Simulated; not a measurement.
# ScAlN₂: what the fields show

Input

```
crystal:
  lattice:
    - [0.0, 4.6930009023, 4.6930009023]
    - [4.6930009023, 0.0, 4.6930009023]
    - [4.6930009023, 4.6930009023, 0.0]
  atoms:
    - { symbol: Sc, position: [0.5, 0.5, 0.5] }
    - { symbol: Sc, position: [0.75, 0.75, 0.75] }
    - { symbol: Al, position: [0.25, 0.25, 0.25], spin: -0.12 }
    - { symbol: Al, position: [0.0, 0.0, 0.0], spin: -0.12 }
    - { symbol: "N", position: [0.625, 0.625, 0.625], spin: 0.88 }
    - { symbol: "N", position: [0.625, 0.625, 0.125], spin: 0.88 }
    - { symbol: "N", position: [0.625, 0.125, 0.625], spin: 0.88 }
    - { symbol: "N", position: [0.125, 0.625, 0.625], spin: 0.88 }
basis:
  ecutwfc: 420
kpoints:
  mp_grid: { grid: [8, 8, 8] }
  band_path:
    path:
      - [[0.0, 0.0, 0.0], [0.5, 0.0, 0.5], [0.625, 0.25, 0.625]]
      - [[0.375, 0.375, 0.75], [0.0, 0.0, 0.0], [0.5, 0.5, 0.5], [0.5, 0.25, 0.75], [0.5, 0.0, 0.5]]
    npoints: 14
hamiltonian:
  xc: pbe
scf:
  occupations: { method: gaussian, width: 0.1 }
  n_extra_bands: 20
output:
  forces: true
  stress: true
  eigenvalues: true
  populations: true
  dos: { projected: true, de: 0.02, nscf_kmesh: { grid: [10, 10, 10] } }
  bader: true
  write_density: true
  write_potential: true
  elf: true
  volumetric_format: npy
magnetization:
  spin_polarized: true
checkpoint:
  read: start.run
  write: ck
  compress: false
  write_wavefunctions: false
  write_every: 100000
```

Command:

```sh
dft run input.yaml --threads 1 --pin off --max-ram 2560MiB --backend cpu --events-out ev --progress --plain --runs-dir out
```

Below, planes, directions and counts refer to the conventional cell (a = 9.39 Å, b = 9.39 Å, c = 9.39 Å, α = 90.00°, β = 90.00°, γ = 90.00°).

Space group Fd-3m; a structure generated by program, which may or may not match a known phase; spin-polarised.

All numbers below come from DFT PBE, scalar-relativistic, plane waves, PAW.

Core electrons are frozen (PAW), and the valence fields are smoothed inside the atomic spheres.

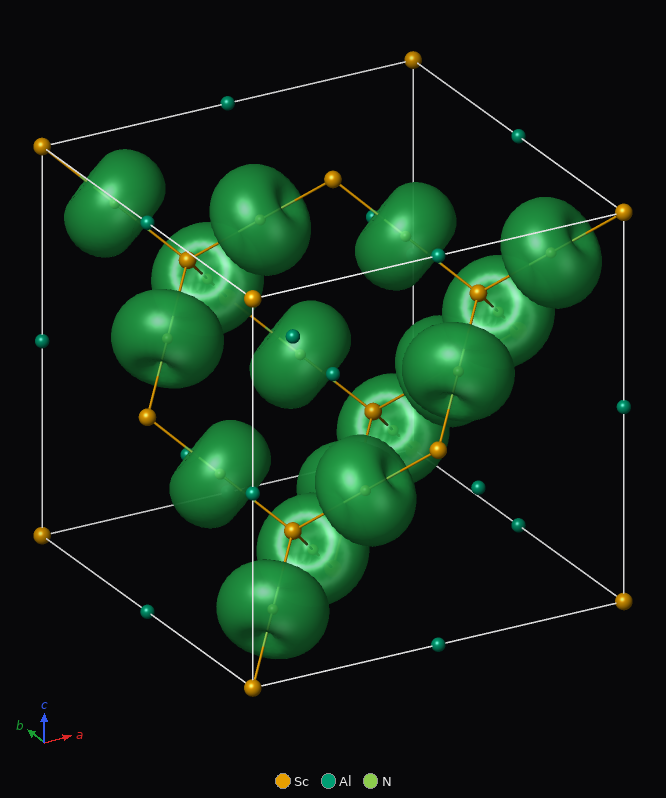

Figure 1. Isosurfaces of the spin density at +0.03 (green) and −0.03 e/Å³ (red), seen at an oblique angle. Sticks mark near contacts.

### Where is the spin, and how is it ordered?

The largest spin moments sit on N: +0.8 μB (×16) in one cell of 32 atoms, with smaller moments on other sites: Al (up to −0.11 μB): parallel moments on the main sites in this solution. The cell of the calculation (8 atoms) carries 4.0 μB of net spin moment. Only one sign reaches the isovalue.

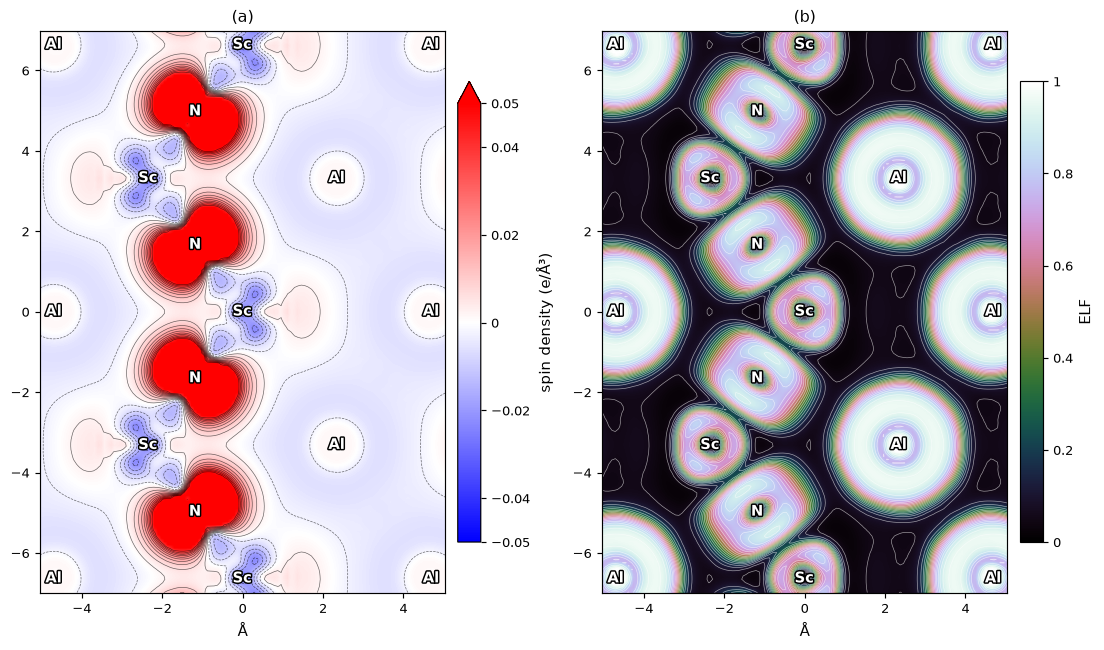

Figure 2. (a) spin density (up minus down); (b) ELF on the (110) plane of the conventional cell.

### Describe what can be read from this map.

The section cuts through Sc, Al and N sites.
Sc–N (2.03 Å): the ELF peaks at about 0.90 in the valence shell of N, 0.6 Å from its nucleus, and is about 0.25 at the midpoint (no localised pair shows between them).
Al–N (3.89 Å): the ELF is about 0.10 at the midpoint (no shared electron pair shows on this line).
Al–Al (4.06 Å): the ELF is about 0.10 at the midpoint: no localised pair shows between them.
Sc–Al (4.06 Å): the ELF is about 0.05 at the midpoint: no shared electron pair shows on this line.
The features right at Sc lie inside the PAW spheres, where the map follows smoothed inner orbitals and isn't to be read closely.

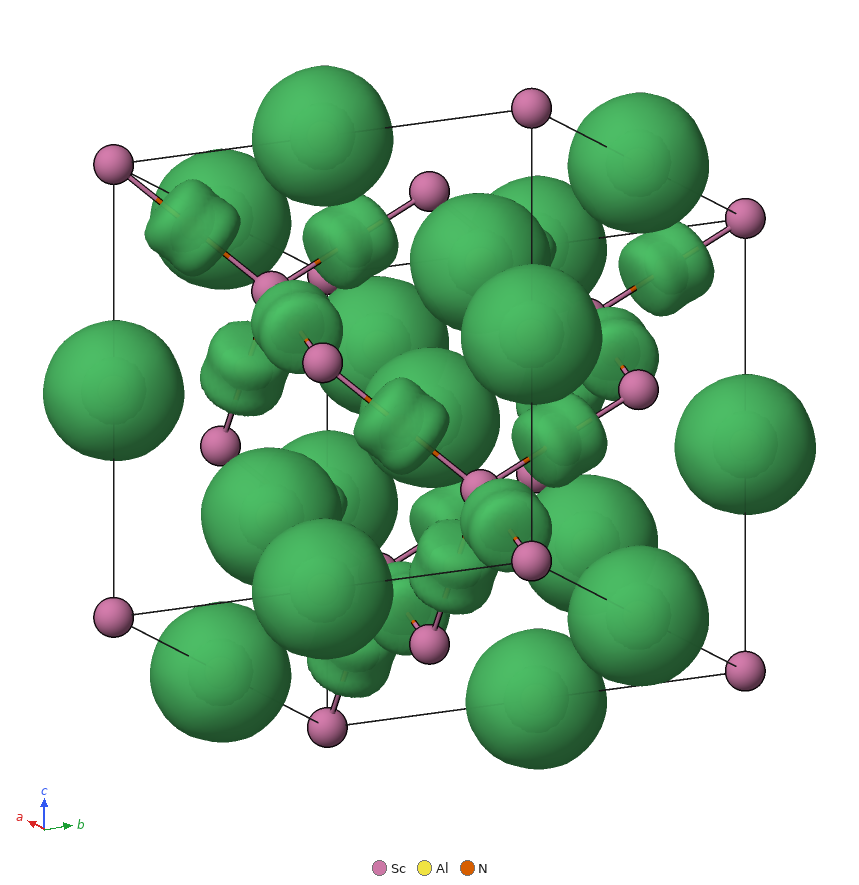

Figure 3. Isosurface of the electron localisation function at 0.75 (green), seen at an oblique angle. Only the valence region is drawn (cores and ρ < 0.01 e/Å³ removed). Sticks mark near contacts.

### Identify the bonds, lone pairs and shells in this picture.

The surface consists of eight regions wrapped around Al (the valence shell of each) and 16 regions wrapped around N (the valence shell of each), counted in one cell of 32 atoms. Regions shared between cells count once.

### How much charge does the calculation move between the atoms?

Electrons move from Sc towards N. Bader charges: Sc +1.80, Al +0.53 and N −1.17 e.

### Metal or insulator at this level of theory?

It is gapless in this calculation (a metal or semimetal).

Timing: the run behind this (8 atoms in its input, 2 SCF iterations) took 2.3 min of wall time on one thread of Arm Neoverse V2, with a peak memory of 0.92 GiB. The host was shared with other jobs. The program was a development build.
